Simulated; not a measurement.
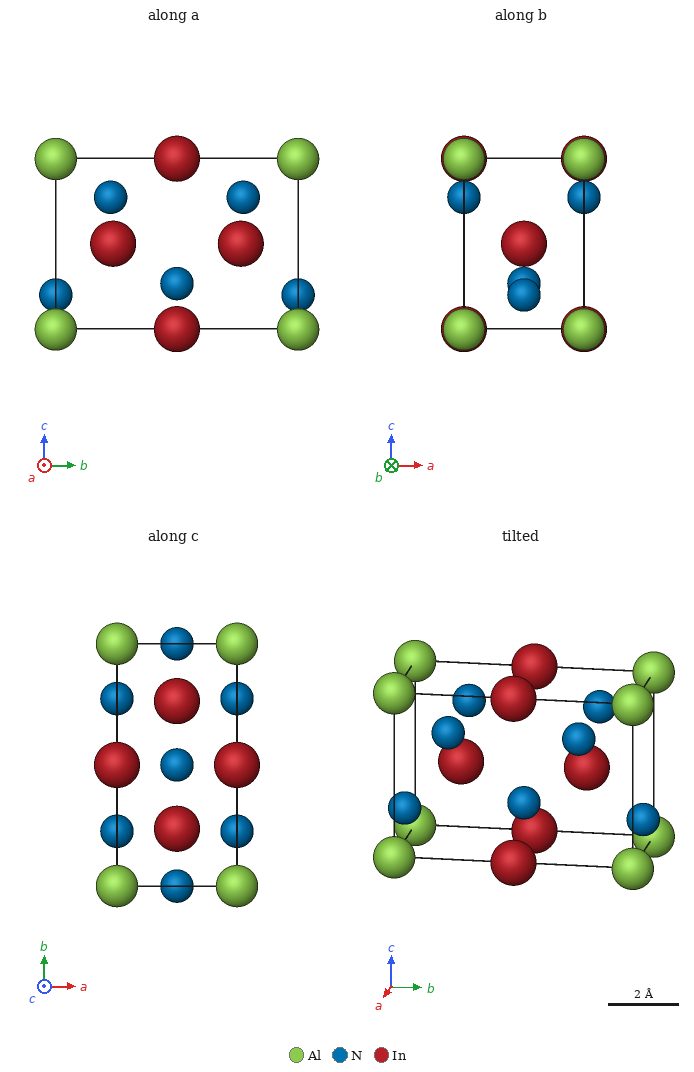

Structure drawing (spheres-only), viewed along the a axis, along the b axis, along the c axis and slightly off an axis. Atoms at the boundary of the conventional unit cell (the box) are drawn once for each face, edge or corner they touch.

Lattice parameters: a = 3.4347 Å, b = 6.9337 Å, c = 4.8784 Å, α = 90.000°, β = 90.000°, γ = 90.000°.

Write down what is shown as a CIF in P1 with every atom of the cell, with free fractional coordinates to two decimals.

Answer.
```cif
data_structure
_symmetry_space_group_name_H-M 'P 1'
_symmetry_Int_Tables_number 1
_cell_length_a 3.4347
_cell_length_b 6.9337
_cell_length_c 4.8784
_cell_angle_alpha 90.000
_cell_angle_beta 90.000
_cell_angle_gamma 90.000
_cell_volume 116.18
loop_
_atom_site_label
_atom_site_type_symbol
_atom_site_fract_x
_atom_site_fract_y
_atom_site_fract_z
_atom_site_occupancy
Al1 Al 0.00 0.00 0.00 1
N1 N 0.50 0.00 0.20 1
In1 In 0.50 0.24 0.50 1
N2 N 0.00 0.23 0.77 1
In2 In 0.00 0.50 0.00 1
N3 N 0.50 0.50 0.27 1
In3 In 0.50 0.76 0.50 1
N4 N 0.00 0.77 0.77 1
```

Provenance: a structure type filled with these elements by a generator (whether the compound takes this form wasn't checked). The structure drawn was relaxed with the program, DFT, PBE, plane waves, PAW.

The PBE relaxation behind this (8 atoms in its input) took 31 s of wall time on 4 threads of AMD EPYC 9B14 (Zen 4), with a peak memory of 0.63 GiB. Command: `dft run input.yaml --threads 4 --pin off --max-ram 6451MiB --backend cpu --events-out ev --progress --plain --runs-dir out`. The host was shared, and the program was a development build.
